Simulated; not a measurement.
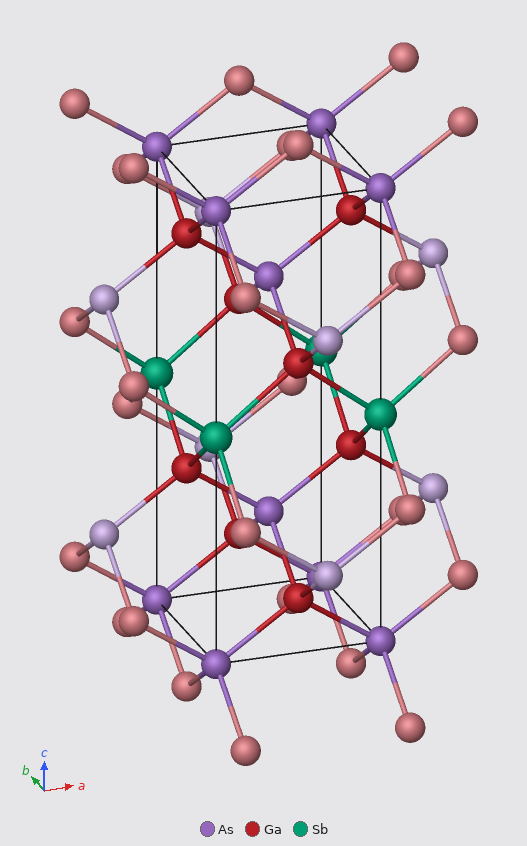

The crystal in a ball-and-stick representation, seen from a general direction. The conventional unit cell is drawn as a box. Atoms of adjacent cells appear where they bond to atoms in the box, in fainter colours.

Ga4SbAs3, space group P-4m2 (No. 115), a = 4.10 Å, b = 4.10 Å, c = 11.54 Å, α = 90.00°, β = 90.00°, γ = 90.00°.

Level of theory and settings: unnamed code, difference of finished runs, DFT, PBE with spin-orbit coupling, plane waves, PAW, a kinetic-energy cutoff of 420 eV.

**Classify it as metallic or gapped, with the value.**

A semiconductor at this level, with a gap of 0.05 eV.

The structure was taken from a structure type filled with these elements by a generator (whether the compound takes this form wasn't checked). Earlier steps of the study, as a rule a relaxation of our own, may have changed the cell and positions, so they can lie some per cent off the listed ones. The program was used for an electronic-structure calculation on it.
